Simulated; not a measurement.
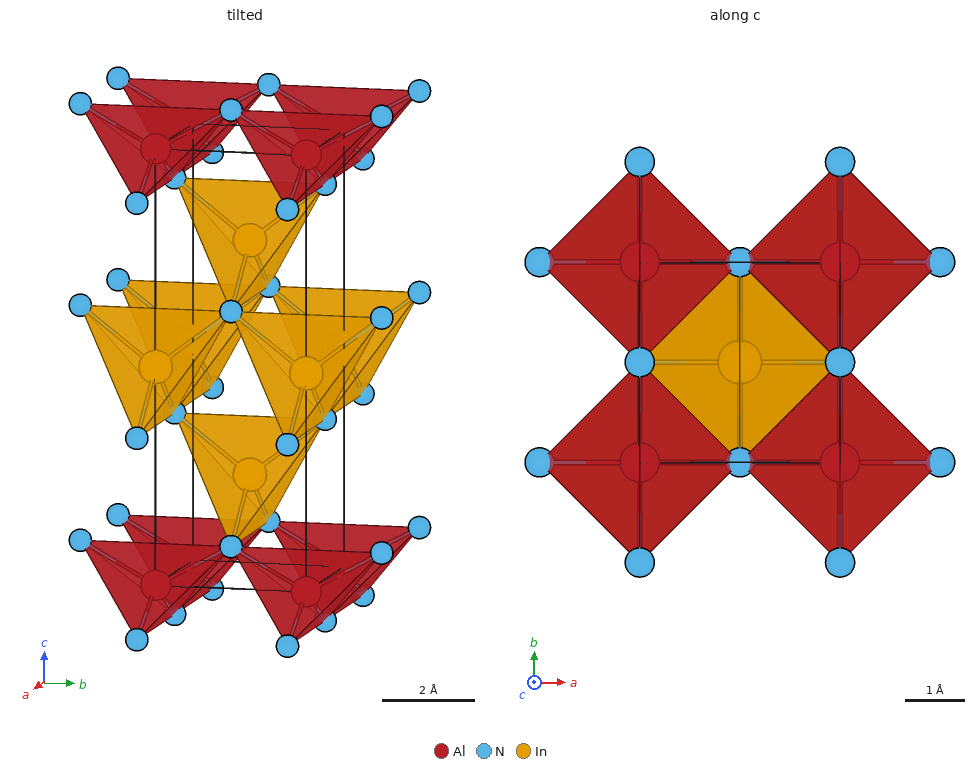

Structure drawing (polyhedral), viewed slightly off an axis and along the c axis. Atoms at the boundary of the conventional unit cell (the box) are drawn once for each face, edge or corner they touch. Some atoms of the next cells are drawn as well.

AlIn₃N₄, space group P-4m2 (No. 115), a = 3.410 Å, b = 3.410 Å, c = 9.725 Å, α = 90.00°, β = 90.00°, γ = 90.00°. The cell started as a structure type filled with these elements by a generator (whether the compound takes this form wasn't checked). Earlier steps of the study, as a rule a relaxation of our own, may have changed the cell and positions, so they can lie some per cent off the listed ones. A calculation with the program used it as input.

This one geometry was computed with an electronic-structure code (DFT, plane waves, PAW) at five levels of theory: PBE with spin-orbit coupling, r2SCAN, PBE, PBE0 and HSE06. It was relaxed beforehand with r2SCAN.

### Which level gives the highest pressure at this volume, and what does that say about its equilibrium volume?

Highest: PBE with spin-orbit coupling (4.0 GPa) and PBE (4.0 GPa), which points to the largest equilibrium volume. Lowest, with the smallest volume: PBE0 (-1.4 GPa) and HSE06 (-1.3 GPa). Levels within 0.5 GPa of each other can't be told apart.

### How does the band gap change with the level of theory?

PBE: a gap of 0.25 eV, direct; PBE with spin-orbit coupling: a gap of 0.25 eV, direct; r2SCAN: a gap of 0.56 eV, direct; HSE06: a gap of 1.23 eV, direct; PBE0: a gap of 1.90 eV, direct.

### Collect the results in a table.

| level | cutoff (eV) | k-mesh of the run's cell | gap (eV) | pressure (GPa) |
| --- | --- | --- | --- | --- |
| PBE with spin-orbit coupling | 420 | 8×8×4 | 0.25 | 4.0 |
| r2SCAN | 500 | 8×8×4 | 0.56 | 0.0 |
| PBE | 420 | 8×8×4 | 0.25 | 4.0 |
| PBE0 | 420 | 4×4×2 | 1.90 | -1.4 |
| HSE06 | 420 | 4×4×2 | 1.23 | -1.3 |

Gaps are taken on the k-mesh or band path of each run.

Time and hardware: 5 timed runs behind this (inputs of 8 atoms) took 4.5 to 35 s of wall time each (median 21 s), on 4 threads of Intel Xeon 6975P-C (Granite Rapids). For example: PBE band structure, 4.5 s; r2SCAN single point, 6.3 s; HSE06 single point, 33 s; PBE0 single point, 35 s. Launch command: `dft run input.yaml --threads 4 --pin off --max-ram 6451MiB --backend cpu --events-out ev --progress --plain --runs-dir out`. This isn't a like-for-like benchmark. The hosts were shared, and the program was a development build.
